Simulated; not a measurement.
**PtSe₂: density, localisation and related maps**

```xyz
6
Lattice="5.7133 0.0000 0.0000 0.0000 5.7133 0.0000 0.0000 0.0000 3.9759" Properties=species:S:1:pos:R:3 pbc="T T T"
Pt    2.8566    2.8566    1.9880
Pt    0.0000    0.0000    0.0000
Se    3.9475    3.9475    0.0000
Se    4.6224    1.0909    1.9880
Se    1.7657    1.7657    0.0000
Se    1.0909    4.6224    1.9880
```

Space group P4₂/mnm; a cell that goes back to a database of computed crystals (as listed there, or changed since), not necessarily the ambient phase; started from the MgH2-136 prototype, which need not be the ambient phase.

Method: DFT, r2SCAN+rVV10, plane waves, PAW.

Core electrons are frozen (PAW), and the valence fields are smoothed inside the atomic spheres.

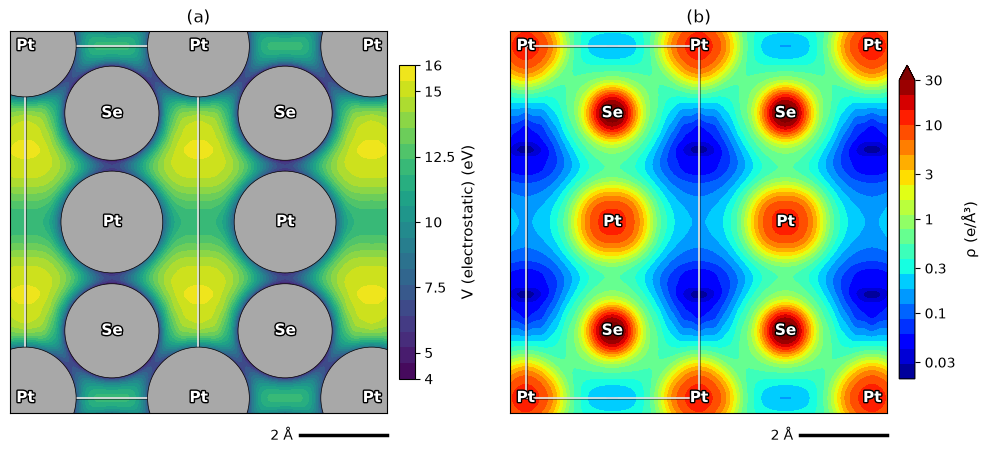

Figure 1. (a) electrostatic potential energy of an electron; (b) valence pseudo-density on the (11̄0) plane of the conventional cell. Grey discs cover the atomic cores in the potential map.

Read the bonding off the picture.

Answer. The section cuts through Pt and Se sites.
Pt–Se (2.50 Å): ρ is about 0.56 e/Å³ halfway.
Between the atoms the lowest density in this plane is 0.02 e/Å³.
Outside the cores the potential energy rises away from the atoms and is highest about 2.1 Å from the nearest atoms; its zero is arbitrary.

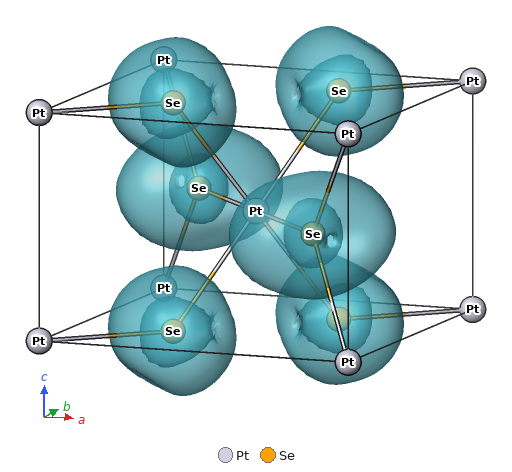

Figure 2. Isosurface of the ELF at 0.65 (cyan), seen slightly off an axis. Core shells and regions of very low density are left out. Sticks mark near contacts.

Identify the bonds, lone pairs and shells in this picture.

Answer. The surface consists of four regions wrapped around Se (the valence shell of each), counted in one cell of 6 atoms. Regions shared between cells count once. Profiles from the grid: Pt–Se (2.50 Å): the ELF is about 0.45 at the midpoint.

Timing: the r2SCAN+rVV10 single point behind this (6 atoms in its input) took 26 s (wall time) on 2 threads of AMD EPYC 7R13 (Zen 3), with a peak memory of 1.1 GiB. The command was `dft run input.yaml --threads 2 --pin off --max-ram 29491MiB --backend cpu --events-out ev --progress --plain --runs-dir out`. The host was shared, and the program was a development build.
